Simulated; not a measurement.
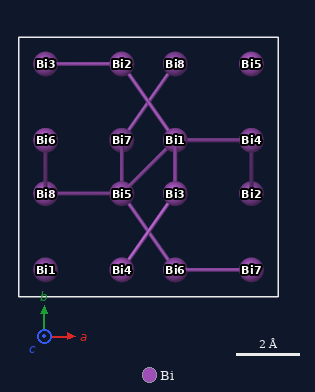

Crystalline Bi (a generated structure, set up in Ia-3) (coarse preliminary run), before the relaxation. A ball-and-stick model of the conventional cell (2 times the calculation's cell), seen along the c axis. Lengths and directions refer to the drawn axes.

Method: DFT PBE, scalar-relativistic, plane waves, PAW.

The input:
```yaml
crystal:
  lattice:
    - [-4.12898946, 4.12898946, 4.12898946]
    - [4.12898946, -4.12898946, 4.12898946]
    - [4.12898946, 4.12898946, -4.12898946]
  atoms:
    - { symbol: Bi, position: [0.206, 0.206, 0.206] }
    - { symbol: Bi, position: [0.5, 0.0, 0.294] }
    - { symbol: Bi, position: [0.294, 0.5, 0.0] }
    - { symbol: Bi, position: [0.0, 0.294, 0.5] }
    - { symbol: Bi, position: [0.794, 0.794, 0.794] }
    - { symbol: Bi, position: [0.5, 0.0, 0.706] }
    - { symbol: Bi, position: [0.706, 0.5, 0.0] }
    - { symbol: Bi, position: [0.0, 0.706, 0.5] }
basis:
  ecutwfc: 420
kpoints:
  mp_grid: { grid: [4, 4, 4] }
hamiltonian:
  xc: pbe
scf:
  occupations: { method: gaussian, width: 0.1 }
  lower_state_search: "off"
output:
  forces: true
  stress: true
  eigenvalues: true
relax:
  adjacent_minimum: "off"
  f_tol: 0.04
  max_steps: 70
  cell: { stress_tol: 0.4 }
```

Command:
```bash
dft run input.yaml --threads 1 --pin off --max-ram 2560MiB --backend cpu --events-out ev --progress --plain --runs-dir out
```

Question: What does the optimiser find from here?

Answer: The largest moves relative to the cell, 0.042 Å, are those of 8 atoms (Bi1, Bi2, Bi3, Bi4 and others). Bi7 goes along [1 −1 −1]. The drawn cell changes as follows: a = b = c 8.258 → 8.830 Å (+6.9 %); the volume changes by +22.2 %. Some distances before and after: Bi1–Bi2 2.965 → 3.182 Å, Bi1–Bi5 2.946 → 3.067 Å. The space group stays Ia-3 (No. 206). The energy falls by 185 meV per atom in 3 accepted moves (4 points after the start). The largest force component goes from 0.25 to 0.006 eV/Å. The pressure goes from 9.57 to 0.00 GPa. The SCF was repeated once at an unchanged geometry on a basis and grid sized afresh for the cell, which shifted the energy by 1.3 meV per atom at most.

Final geometry:

```xyz
8
Lattice="-4.4148 4.4148 4.4148 4.4148 -4.4148 4.4148 4.4148 4.4148 -4.4148" Properties=species:S:1:pos:R:3 pbc="T T T"
Bi    0.8854    0.8854    0.8854
Bi   -0.8854    3.5294    0.8854
Bi    0.8854   -0.8854    3.5294
Bi    3.5294    0.8854   -0.8854
Bi    3.5294    3.5294    3.5294
Bi    0.8854    5.3001   -0.8854
Bi   -0.8854    0.8854    5.3001
Bi    5.3001   -0.8854    0.8854
```

The end point in the same view:

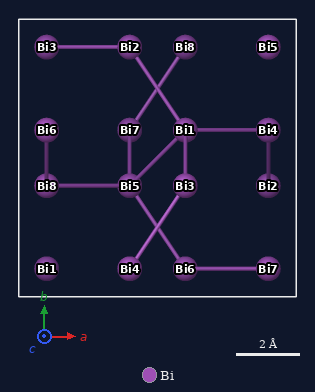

The PBE cell relaxation behind this (8 atoms in its input) needed 60 s on one thread of Arm Neoverse V1, with a peak memory of 0.6 GiB. The host was shared, and the program was a development build.
